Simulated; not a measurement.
# KHoO2: what the fields show

```xyz
12
Lattice="3.4756 0.0000 0.0000 -1.7378 3.0100 0.0000 0.0000 0.0000 18.7631" Properties=species:S:1:pos:R:3 pbc="T T T"
K     0.0000    2.0067    3.1273
K     0.0000    0.0000    9.3816
K     1.7378    1.0033   15.6359
Ho    0.0000    0.0000    0.0000
Ho    1.7378    1.0033    6.2543
Ho    0.0000    2.0067   12.5088
O     0.0000    0.0000    5.0923
O     1.7378    1.0033   11.3468
O     0.0000    2.0067   17.6011
O     1.7378    1.0033    1.1620
O     0.0000    2.0067    7.4163
O     0.0000    0.0000   13.6708
```

Space group R-3m; started from the NaFeO2 prototype, which need not be the ambient phase; the SCF solution may not be the lowest one; Hubbard U of 6 eV on Ho f only; spin-polarised.

Theory: DFT PBE+U, scalar-relativistic, plane waves, PAW.

The density is the valence pseudo-density of a PAW calculation; it isn't the true density close to the nuclei.

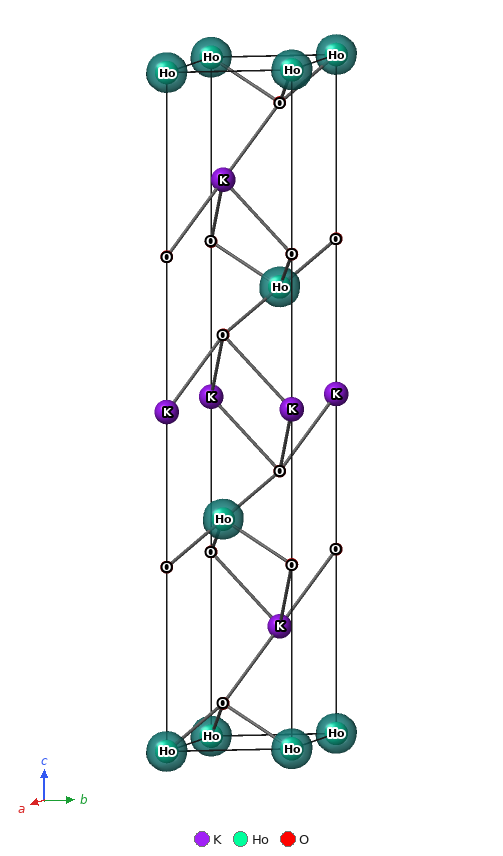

Figure 1. Isosurfaces of the spin density at +1.5 (teal) and −1.5 e/Å³ (pink), seen slightly off an axis. Sticks mark near contacts.

Which atoms carry the moments, and with what signs?

The largest spin moments sit on Ho: +3.9 μB (×3) in one cell of 12 atoms: parallel main moments, as the calculation's own cell holds one site of this kind. The cell of the calculation (4 atoms) carries 4.0 μB of net spin moment. Only one sign reaches the isovalue.

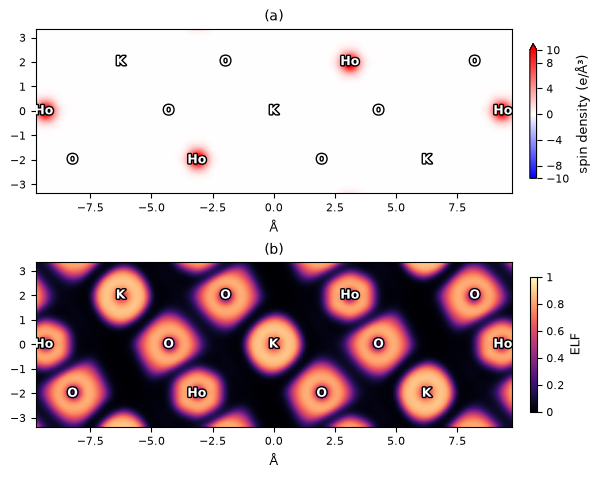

Figure 2. (a) spin density; (b) ELF on the (110) plane of the conventional cell.

Describe what can be read from this map.

Atoms in the plane: K, Ho and O. Ho–O (2.32 Å): the ELF peaks at about 0.80 in the valence shell of O, 0.6 Å from its nucleus, and drops to about 0.15 between the two atoms (no shared electron pair shows on this line). K–O (2.81 Å): the ELF is about 0.05 at the midpoint (a largely ionic contact). The features right at K and Ho lie inside the PAW spheres, where the map follows smoothed inner orbitals and isn't to be read closely.

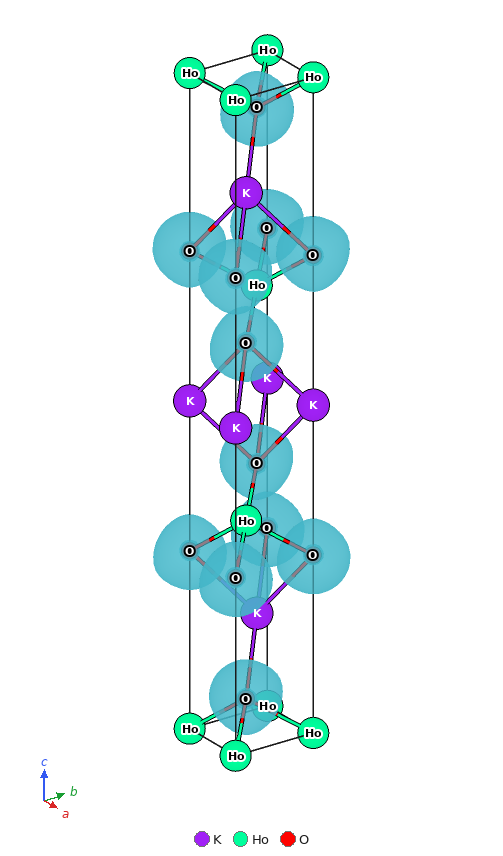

Figure 3. Isosurface of the ELF at 0.6 (cyan), seen slightly off an axis. Core shells and regions of very low density are left out. Sticks mark near contacts.

What do the ELF domains correspond to?

The ELF exceeds this value in six regions wrapped around O (the valence shell of each), counted in one cell of 12 atoms. Regions shared between cells count once.

How much charge does the calculation move between the atoms?

Electrons move from K and Ho towards O. Bader charges: K +0.79, Ho +2.03 and O −1.41 e.

The run behind this (4 atoms in its input, 3 SCF iterations) took 53 s of wall time on 2 threads of Arm Neoverse V2, with a peak memory of 1.2 GiB. The command was `dft run input.yaml --threads 2 --pin off --max-ram 2662MiB --backend cpu --events-out ev --progress --plain --runs-dir out`. The host was shared with other jobs. The program was a development build.
